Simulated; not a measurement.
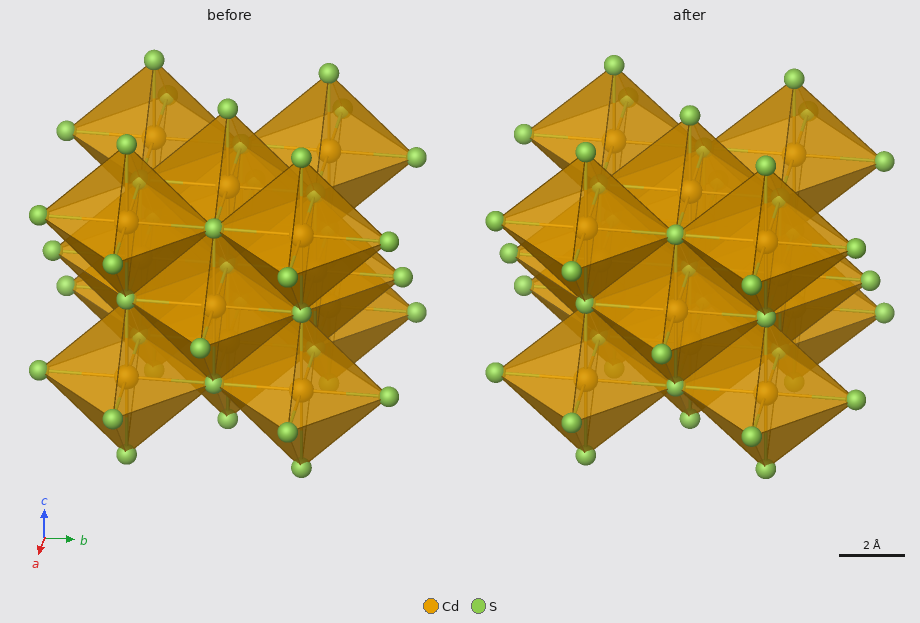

Left: crystalline CdS (built on the rocksalt type) at its r2SCAN-relaxed geometry. Right: the same structure after one change, at the same scale. Style: polyhedral. Shown: the conventional cell (4 times the calculation's cell), from a free direction. Lengths and directions refer to the drawn axes.

All numbers below come from an electronic-structure code, DFT, PBE, plane waves, PAW. (plane-wave cutoff 420 eV; k-point mesh 8 × 8 × 8; occupations fermi dirac; smearing width 0.02 eV; no spin polarisation)

**What was changed?**

The cell is strained by −2.2 % along c and +3.0 % across it (volume +3.7 %). The atoms and the free axis were relaxed with r2SCAN under that strain, and this is a single point on that geometry.

**And its effect?**

Energy change: +6.3 meV per atom. Pressure: 1.7 GPa before, −0.6 GPa after. The principal stresses (compression positive) are 1.7 GPa along c and −1.8 GPa across it. All forces vanish by symmetry. Among the bonded contacts that change: Cd–S 2.727 → 2.666 to 2.809 Å. The space group (tolerance 0.01 Å) goes from Fm-3m (No. 225) to I4/mmm (No. 139).

Run times: of two timed runs behind this (PBE single point; inputs of 2 atoms), the shorter needed 1.8 s of wall time and the longer 2.6 s, on 2 threads (processor not recorded). The program was a development build.
